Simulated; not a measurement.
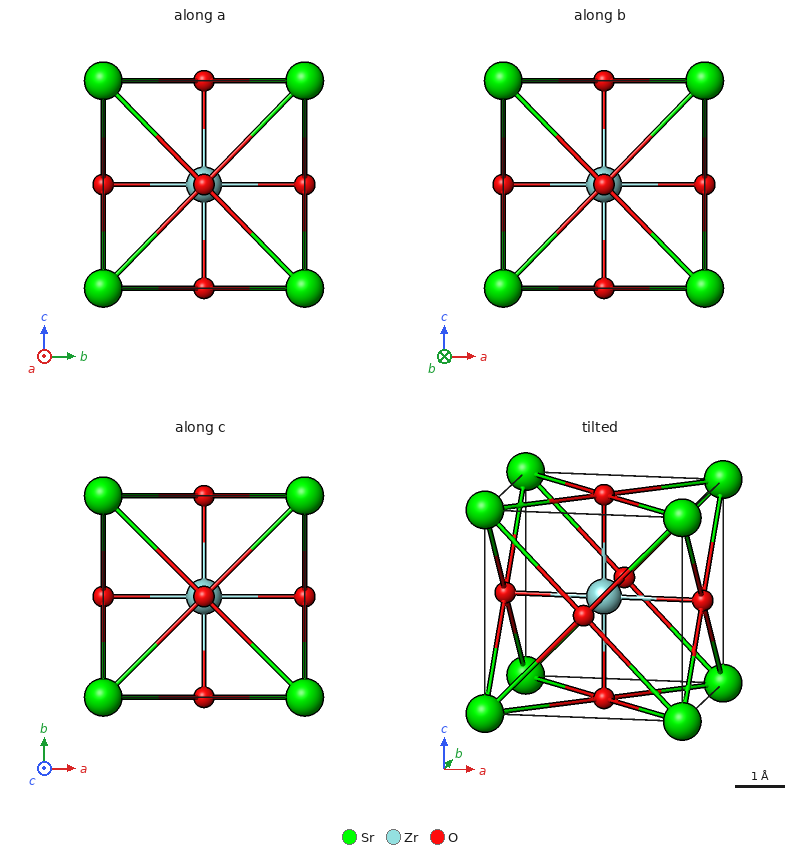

Crystal structure, ball-and-stick style, seen along the a axis, along the b axis, along the c axis and slightly off an axis. Thin lines show the conventional unit cell, with boundary atoms drawn in all their periodic places.

Lattice parameters: a = 4.148 Å, b = 4.148 Å, c = 4.272 Å, α = 90.00°, β = 90.00°, γ = 90.00°.

> Write down what is shown as a table of Wyckoff sites.

Space group P4/mmm (No. 123).
```csv
atom,site,x,y,z
Sr,1a,0.0000,0.0000,0.0000
Zr,1d,0.5000,0.5000,0.5000
O,1c,0.5000,0.5000,0.0000
O,2e,0.5000,0.0000,0.5000
```

Origin of the cell: a structure type filled with these elements by a generator (whether the compound takes this form wasn't checked). The cell was then strained or its atoms displaced on purpose. The program was used for an electronic-structure calculation on it.

At this level of theory the run's own cell isn't at rest (stretched, at -4 GPa), so its distances can differ from those at equilibrium, the more so the softer the solid.

Run time: the r2SCAN single point behind this (5 atoms in its input) took 5.2 s of wall time on 2 threads of AMD EPYC 7R13 (Zen 3), with a peak memory of 0.75 GiB. The host was shared, so the time is rough. The program was a development build.
